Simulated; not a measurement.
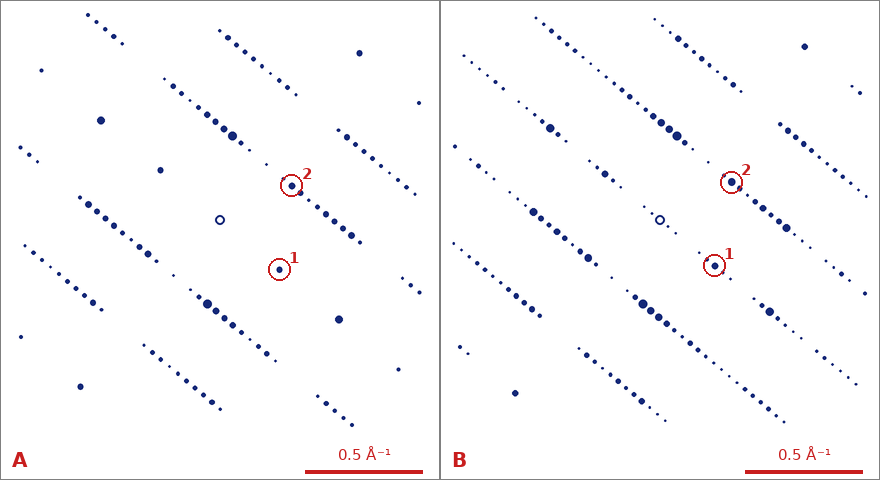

Kinematic electron diffraction patterns (300 kV, B = 0.5 Å², same scale) along [010] of the run's own cell, for the start and the end of one relaxation of ZrS with DFT PBE, scalar-relativistic, plane waves, PAW. k mesh 12×12×2. The start is a generated model structure, and the relaxation ends in the nearest stationary point of its symmetry, not necessarily the ground state. Spot 1 is 0 0 -7 and spot 2 is -1 0 -3 in both.

Start structure:

```
CELL_PARAMETERS angstrom
3.70786 0.00000 0.00000
-1.85393 3.21110 0.00000
0.00000 0.00000 21.00327
ATOMIC_POSITIONS crystal
Zr 0.00000 0.00000 0.00000
S 0.66667 0.33333 0.07143
Zr 0.33333 0.66667 0.14286
S 0.66667 0.33333 0.21429
Zr 0.00000 0.00000 0.28571
S 0.66667 0.33333 0.35714
Zr 0.33333 0.66667 0.42857
S 0.66667 0.33333 0.50000
Zr 0.00000 0.00000 0.57143
S 0.33333 0.66667 0.64286
Zr 0.66667 0.33333 0.71429
S 0.00000 0.00000 0.78571
Zr 0.33333 0.66667 0.85714
S 0.66667 0.33333 0.92857
```

Question: Which pattern belongs to the start structure, and which to the relaxed one?

Answer: A is the start: its cell gives d(1) = 3.000 Å, d(2) = 2.919 Å and an angle of 65.4°. B is the relaxed structure, with d(1) = 3.250 Å (+8.3 %), d(2) = 2.863 Å (-1.9 %) and 67.8°.

Question: Name reflections whose intensity changes strongly on relaxation.

Answer: 0 0 13, 0 0 15, 0 0 6 come into sight; 1 0 -6 goes from 26 to 52 % of the strongest spot; 1 0 -10 goes from 7.4 to 15 % of the strongest spot; 1 0 8 goes from 19 to 9.8 % of the strongest spot.

Question: Summarise the relaxation behind the change.

Answer: The volume changed by +0.4 % to 17.93 Å³ an atom; with the mean shift removed, the atoms moved by up to 0.16 Å relative to the cell; the space group stayed P-3m1 (No. 164); the free energy fell by 52 meV an atom. Relaxed cell: a = 3.570 Å, b = 3.570 Å, c = 22.749 Å, α = 90.00°, β = 90.00°, γ = 120.00°.

Run time: the PBE cell relaxation behind this (14 atoms in its input) took 2.8 min of wall time on one thread of Intel Xeon 6975P-C (Granite Rapids), with a peak memory of 0.92 GiB. The command was `dft run input.yaml --threads 1 --pin off --max-ram 2560MiB --backend cpu --events-out ev --progress --plain --runs-dir out`. The host was shared with other jobs. The program was a development build.
